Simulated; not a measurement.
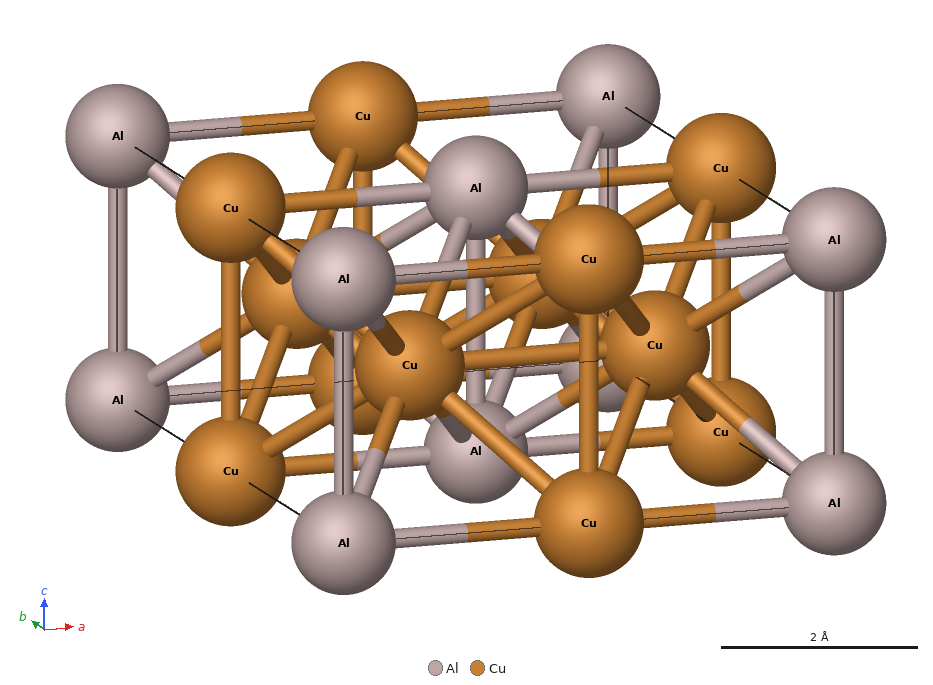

Crystal structure, ball-and-stick style, seen slightly off an axis. Atoms at the boundary of the conventional unit cell (the box) are drawn once for each face, edge or corner they touch. Cell: a = 5.32 Å, b = 6.86 Å, c = 2.77 Å, α = 90.00°, β = 90.00°, γ = 90.00°.

The structure comes from a structure type filled with these elements by a generator (whether the compound takes this form wasn't checked). Earlier steps of the study, as a rule a relaxation of our own, may have changed the cell and positions, so they can lie some per cent off the listed ones. The program was used for an electronic-structure calculation on it.

Q: Explain the picture.

A: The structure is one of AlCu$_{3}$. Its lattice is base-centred orthorhombic, its space group Cmmm (No. 65). There are 8 atoms in the cell: 2 Al, 6 Cu. About every Al there are ten Cu and two Al in a distorted cuboctahedral arrangement (about 2.6 to 2.7 Å to Cu, 2.8 Å to Al). Cu takes two kinds of site: 4f with eight Cu and four Al in a distorted cuboctahedral arrangement (about 2.6 to 2.8 Å to Cu, 2.6 Å to Al); 2b with ten Cu and two Al in a distorted cuboctahedral arrangement (about 2.6 to 2.8 Å to Cu, 2.7 Å to Al). The bonds build a three-dimensional framework.

Calculation details: unnamed code, DFT PBE, scalar-relativistic, plane waves, PAW; E_cut = 420 eV, k-points about 0.13 Å⁻¹ apart, Gaussian smearing of 0.1 eV, no spin polarisation.

Q: Predict the gap.

A: A metal: bands cross the Fermi level.

Q: What are the atomic charges by Bader's partition?

A: Al +1.27 e; Cu -0.55 to -0.16 e.

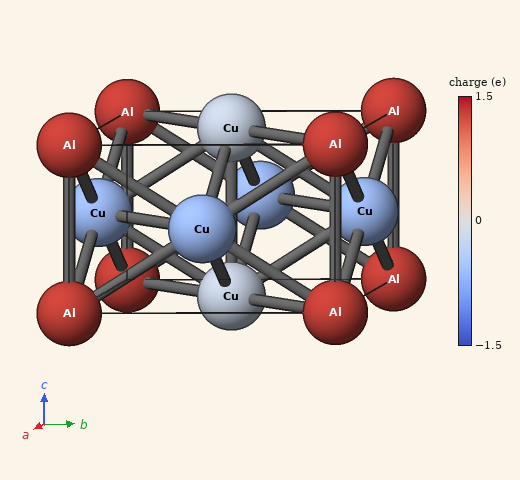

The atoms coloured by those charges. The run's cell of 4 atoms is drawn, so axes and origin can differ from the first picture.

Q: Is the structure in equilibrium?

A: Yes. All forces vanish to within 0.01 eV/Å. The pressure is 0.0 GPa, close to zero.

The PBE single point behind this (4 atoms in its input) took 84 s on one thread of Intel Xeon 6975P-C (Granite Rapids), with a peak memory of 1.2 GiB. Launch command: `dft run input.yaml --threads 1 --pin off --max-ram 2560MiB --backend cpu --events-out ev --progress --plain --runs-dir out`. The host was shared with other jobs. The program was a development build.
